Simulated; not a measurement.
# Run report: Ge8Se15, density-of-states calculation (part 2 of 2)

The same run, continued: Ge8Se15 (23 atoms in the cell); DFT PBE, scalar-relativistic, plane waves, PAW, no spin polarisation; cutoff 420 eV, 3×3×3 k-mesh, Gaussian smearing of 0.02 eV. The structure was built on a prototype by a generator; it need not be a known phase. It belongs to a series of runs on one base structure; here: 1 of 16 Se atoms taken out at random, relaxed.

Geometry of the input (Å; fractional positions):
```
-5.8932  6.1307  0.0747
5.8944  6.1319  -0.0707
0.1157  -0.0032  -9.4713
Ge 0.4877  0.0121  0.9852
Ge 0.9955  0.0002  0.4987
Ge 0.0025  0.4973  0.0020
Ge 0.5412  0.4713  0.5341
Ge 0.2616  0.2378  0.2660
Ge 0.7208  0.2910  0.7174
Ge 0.7471  0.7527  0.2485
Ge 0.2500  0.7461  0.7522
Se 0.2846  0.4572  0.4211
Se 0.7564  0.5113  0.8723
Se 0.7531  0.0011  0.3655
Se 0.2355  0.9938  0.8711
Se 0.0142  0.2580  0.1390
Se 0.0037  0.7543  0.6255
Se 0.5075  0.7645  0.1118
Se 0.7074  0.0347  0.8307
Se 0.2434  0.9860  0.3803
Se 0.2507  0.5035  0.8848
Se 0.7613  0.5074  0.3790
Se 0.4929  0.2432  0.1258
Se 0.9800  0.2477  0.6185
Se 0.9919  0.7421  0.1253
Se 0.4973  0.7309  0.6321
```

## What the program printed, continued
```
  k-point 1: bands = ["-42.2149", "-42.2146", "-42.1987", "-42.1951", "-42.1899", "-42.1862", "-42.1795", "-42.1788", "-42.1760", "-42.1753", "-42.1735", "-42.1728", "-42.1719", "-42.1713", "-42.1711", "-42.1696", "-42.1689", "-42.1688", "-42.1685", "-42.1683", "-42.1672", "-42.1666", "-42.1417", "-42.1410", "-42.1305", "-42.1304", "-42.1169", "-42.1147", "-42.1109", "-42.1087", "-42.0660", "-42.0464", "-42.0380", "-42.0312", "-42.0278", "-42.0277", "-42.0260", "-42.0256", "-42.0253", "-42.0150",
      "-42.0138", "-42.0137", "-41.9914", "-41.9858", "-41.9825", "-41.9790", "-41.9773", "-41.9770", "-41.9767", "-41.9753", "-41.9735", "-41.9706", "-41.9684", "-41.9674", "-41.9669", "-41.9645", "-41.9631", "-41.9551", "-41.9465", "-41.9460", "-41.9427", "-41.9417", "-41.9408", "-41.9396", "-41.9378", "-41.9373", "-41.9311", "-41.9297", "-41.9268", "-41.9088", "-41.9085", "-41.9060", "-41.8945", "-41.8836", "-41.8812", "-19.7838", "-19.7806", "-19.7772", "-19.7723", "-19.7712",
      "-19.7703", "-19.7692", "-19.7677", "-19.7650", "-19.7639", "-19.7620", "-19.7616", "-19.7602", "-19.7585", "-19.7571", "-19.7554", "-19.7535", "-19.7522", "-19.7500", "-19.7488", "-19.7410", "-19.7397", "-19.7392", "-19.7379", "-19.7328", "-19.7307", "-19.7304", "-19.7293", "-19.7285", "-19.7270", "-19.6963", "-19.6812", "-19.6763", "-19.6642", "-19.6577", "-19.6519", "-19.6507", "-19.6298", "-19.6179", "-19.5872", "-8.8545", "-8.5592", "-8.1636", "-8.1309", "-8.0376",
      "-7.9381", "-7.5478", "-7.3194", "-7.2510", "-7.2345", "-7.2247", "-7.1971", "-7.1736", "-7.1445", "-7.0402", "-3.8068", "-3.3473", "-2.9541", "-2.6219", "-2.5969", "-2.1749", "-1.7643", "-1.2718", "0.6711", "0.7752", "0.9165", "1.0579", "1.0927", "1.1264", "1.1578", "1.5594", "1.9015", "2.0096", "2.0935", "2.2806", "2.3279", "2.3540", "2.4736", "2.6241", "2.6747", "2.7305", "2.7989", "2.9461", "3.0393", "3.1550",
      "3.2147", "3.3228", "3.3581", "3.6893", "4.0433", "4.1530", "4.1824", "4.2685", "4.3284", "4.3462", "4.4149", "4.4476", "4.5185", "4.5462", "4.5792", "4.7148", "6.0532", "6.6195", "6.7581", "6.8097", "6.8493", "6.9248", "7.1381", "7.7278", "7.8636", "8.0732", "8.3025"]
  k-point 2: bands = ["-42.2149", "-42.2146", "-42.1987", "-42.1951", "-42.1899", "-42.1862", "-42.1795", "-42.1788", "-42.1760", "-42.1753", "-42.1735", "-42.1728", "-42.1719", "-42.1713", "-42.1711", "-42.1696", "-42.1689", "-42.1688", "-42.1685", "-42.1683", "-42.1672", "-42.1666", "-42.1417", "-42.1410", "-42.1305", "-42.1304", "-42.1169", "-42.1147", "-42.1109", "-42.1087", "-42.0660", "-42.0464", "-42.0380", "-42.0312", "-42.0277", "-42.0277", "-42.0260", "-42.0256", "-42.0253", "-42.0150",
      "-42.0138", "-42.0137", "-41.9914", "-41.9858", "-41.9825", "-41.9790", "-41.9773", "-41.9770", "-41.9767", "-41.9753", "-41.9735", "-41.9706", "-41.9684", "-41.9674", "-41.9669", "-41.9645", "-41.9631", "-41.9551", "-41.9465", "-41.9460", "-41.9427", "-41.9417", "-41.9408", "-41.9396", "-41.9378", "-41.9373", "-41.9311", "-41.9297", "-41.9268", "-41.9088", "-41.9085", "-41.9060", "-41.8945", "-41.8836", "-41.8812", "-19.7839", "-19.7806", "-19.7772", "-19.7723", "-19.7710",
      "-19.7704", "-19.7697", "-19.7666", "-19.7661", "-19.7637", "-19.7621", "-19.7616", "-19.7601", "-19.7583", "-19.7571", "-19.7554", "-19.7535", "-19.7524", "-19.7500", "-19.7488", "-19.7410", "-19.7397", "-19.7392", "-19.7379", "-19.7328", "-19.7306", "-19.7305", "-19.7292", "-19.7286", "-19.7270", "-19.6963", "-19.6812", "-19.6763", "-19.6642", "-19.6577", "-19.6519", "-19.6507", "-19.6298", "-19.6179", "-19.5872", "-8.8474", "-8.5232", "-8.1473", "-8.1290", "-8.0393",
      "-7.9589", "-7.6431", "-7.3487", "-7.2922", "-7.2790", "-7.2461", "-7.2021", "-7.1869", "-7.0749", "-6.9027", "-3.7981", "-3.3896", "-3.0050", "-2.5501", "-2.5268", "-2.1637", "-1.7437", "-1.2418", "0.6937", "0.7990", "1.0235", "1.1311", "1.1855", "1.2832", "1.3099", "1.4652", "1.5550", "1.7658", "1.8160", "2.0047", "2.0763", "2.3402", "2.3773", "2.7045", "2.7410", "2.8216", "2.8823", "2.9138", "3.1569", "3.2115",
      "3.2718", "3.5217", "3.5952", "3.6974", "3.9063", "3.9193", "4.0272", "4.1551", "4.2230", "4.3674", "4.4363", "4.4860", "4.5284", "4.5869", "4.6338", "4.7273", "6.0547", "6.6681", "6.7587", "6.7924", "6.9686", "7.1239", "7.2751", "7.7261", "7.9083", "8.1671", "8.2901"]
  k-point 13: bands = ["-42.2149", "-42.2146", "-42.1987", "-42.1951", "-42.1899", "-42.1862", "-42.1795", "-42.1788", "-42.1760", "-42.1753", "-42.1735", "-42.1728", "-42.1719", "-42.1713", "-42.1711", "-42.1696", "-42.1689", "-42.1688", "-42.1685", "-42.1683", "-42.1672", "-42.1666", "-42.1417", "-42.1410", "-42.1305", "-42.1304", "-42.1169", "-42.1147", "-42.1109", "-42.1087", "-42.0660", "-42.0464", "-42.0380", "-42.0312", "-42.0277", "-42.0277", "-42.0260", "-42.0256", "-42.0253", "-42.0150",
      "-42.0138", "-42.0137", "-41.9914", "-41.9858", "-41.9825", "-41.9790", "-41.9773", "-41.9770", "-41.9767", "-41.9753", "-41.9735", "-41.9706", "-41.9684", "-41.9674", "-41.9669", "-41.9645", "-41.9631", "-41.9551", "-41.9465", "-41.9460", "-41.9427", "-41.9417", "-41.9408", "-41.9396", "-41.9378", "-41.9373", "-41.9311", "-41.9297", "-41.9268", "-41.9088", "-41.9085", "-41.9060", "-41.8945", "-41.8836", "-41.8812", "-19.7838", "-19.7806", "-19.7772", "-19.7723", "-19.7709",
      "-19.7704", "-19.7695", "-19.7677", "-19.7652", "-19.7638", "-19.7621", "-19.7616", "-19.7601", "-19.7583", "-19.7570", "-19.7554", "-19.7535", "-19.7524", "-19.7500", "-19.7488", "-19.7409", "-19.7397", "-19.7392", "-19.7379", "-19.7328", "-19.7307", "-19.7304", "-19.7293", "-19.7284", "-19.7270", "-19.6963", "-19.6812", "-19.6763", "-19.6642", "-19.6577", "-19.6519", "-19.6507", "-19.6298", "-19.6179", "-19.5872", "-8.6801", "-8.5168", "-8.4427", "-8.3390", "-7.8108",
      "-7.7293", "-7.6713", "-7.5565", "-7.2908", "-7.2567", "-7.2145", "-7.1484", "-7.1008", "-7.0684", "-7.0113", "-3.6826", "-3.3910", "-3.1850", "-2.8082", "-2.2966", "-1.8586", "-1.6258", "-1.3302", "0.6035", "0.7709", "0.7753", "0.8488", "1.1501", "1.2446", "1.2948", "1.7027", "1.8372", "1.9399", "1.9904", "2.0839", "2.2045", "2.3231", "2.3471", "2.5587", "2.5939", "2.6852", "2.7259", "2.8118", "2.9157", "3.0375",
      "3.1385", "3.5764", "3.5966", "3.7340", "3.9029", "3.9676", "4.0398", "4.1598", "4.1982", "4.2815", "4.3486", "4.4308", "4.6087", "4.6312", "4.6986", "4.7879", "6.1398", "6.8938", "6.9098", "6.9541", "7.0252", "7.0603", "7.2388", "7.9469", "8.0858", "8.2329", "8.4988"]
--- Löwdin populations: 23 sites ---
  site symbol       q [e]
     0     Ge     13.5704
     1     Ge     13.5745
     2     Ge     13.5683
     3     Ge     13.6871
     4     Ge     13.5703
     5     Ge     13.6871
     6     Ge     13.5685
     7     Ge     13.5747
     8     Se     16.1340
     9     Se     16.1502
    10     Se     16.1611
    11     Se     16.1415
    12     Se     16.1409
    13     Se     16.1411
    14     Se     16.1410
    15     Se     16.1326
    16     Se     16.1415
    17     Se     16.1609
    18     Se     16.1503
    19     Se     16.1344
    20     Se     16.1342
    21     Se     16.1452
    22     Se     16.1335
  spilling = 0.003003 (of n_electrons = 352.000000)
```

## File populations.tsv
```
# site	symbol	l	j	q
# orbitals = lowdin
# n_electrons = 352.000000
# spilling = 0.003003
0	Ge	0_4S	-	1.349517
0	Ge	1_4P	-	2.222618
0	Ge	2_3D	-	9.998235
1	Ge	0_4S	-	1.349834
1	Ge	1_4P	-	2.226392
1	Ge	2_3D	-	9.998273
2	Ge	0_4S	-	1.352202
2	Ge	1_4P	-	2.217820
2	Ge	2_3D	-	9.998252
3	Ge	0_4S	-	1.447021
3	Ge	1_4P	-	2.241705
3	Ge	2_3D	-	9.998349
4	Ge	0_4S	-	1.349435
4	Ge	1_4P	-	2.222585
4	Ge	2_3D	-	9.998233
5	Ge	0_4S	-	1.446304
5	Ge	1_4P	-	2.242403
5	Ge	2_3D	-	9.998346
6	Ge	0_4S	-	1.352036
6	Ge	1_4P	-	2.218182
6	Ge	2_3D	-	9.998249
7	Ge	0_4S	-	1.350024
7	Ge	1_4P	-	2.226355
7	Ge	2_3D	-	9.998274
8	Se	0_4S	-	1.823064
8	Se	1_4P	-	4.311143
8	Se	2_3D	-	9.999815
9	Se	0_4S	-	1.827007
9	Se	1_4P	-	4.323421
9	Se	2_3D	-	9.999800
10	Se	0_4S	-	1.821067
10	Se	1_4P	-	4.340223
10	Se	2_3D	-	9.999807
11	Se	0_4S	-	1.825236
11	Se	1_4P	-	4.316457
11	Se	2_3D	-	9.999797
12	Se	0_4S	-	1.822424
12	Se	1_4P	-	4.318687
12	Se	2_3D	-	9.999800
13	Se	0_4S	-	1.822588
13	Se	1_4P	-	4.318738
13	Se	2_3D	-	9.999812
14	Se	0_4S	-	1.822429
14	Se	1_4P	-	4.318720
14	Se	2_3D	-	9.999800
15	Se	0_4S	-	1.823116
15	Se	1_4P	-	4.309626
15	Se	2_3D	-	9.999815
16	Se	0_4S	-	1.825099
16	Se	1_4P	-	4.316635
16	Se	2_3D	-	9.999797
17	Se	0_4S	-	1.820825
17	Se	1_4P	-	4.340229
17	Se	2_3D	-	9.999806
18	Se	0_4S	-	1.826872
18	Se	1_4P	-	4.323654
18	Se	2_3D	-	9.999800
19	Se	0_4S	-	1.820818
19	Se	1_4P	-	4.313743
19	Se	2_3D	-	9.999792
20	Se	0_4S	-	1.826752
20	Se	1_4P	-	4.307641
20	Se	2_3D	-	9.999810
21	Se	0_4S	-	1.824949
21	Se	1_4P	-	4.320422
21	Se	2_3D	-	9.999786
22	Se	0_4S	-	1.826834
22	Se	1_4P	-	4.306901
22	Se	2_3D	-	9.999811
```

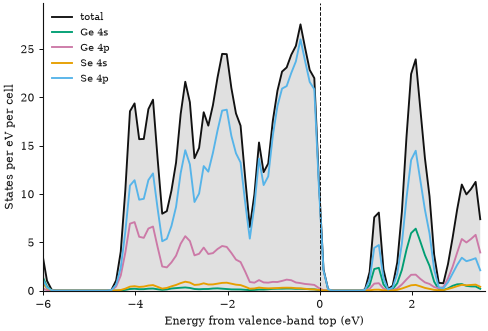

Density of states (projected on Löwdin-orthogonalised atomic shells), with energies from the valence-band top. There is a gap of 1.16 eV on the k-point mesh.

## Key numbers

- outcome: converged
- space group (tolerance 0.01 Å): C2 (5)
- electrons treated: 352
- free energy: −116401.0931 eV
- Fermi energy: 5.437 eV
- gap on the k-point mesh: 1.16 eV
- pressure: 0.01 GPa
- largest force (length of the vector): 0.023 eV/Å
- wall time: 57 s (CPU time 3.7 min)
- peak memory: 3.4 GiB
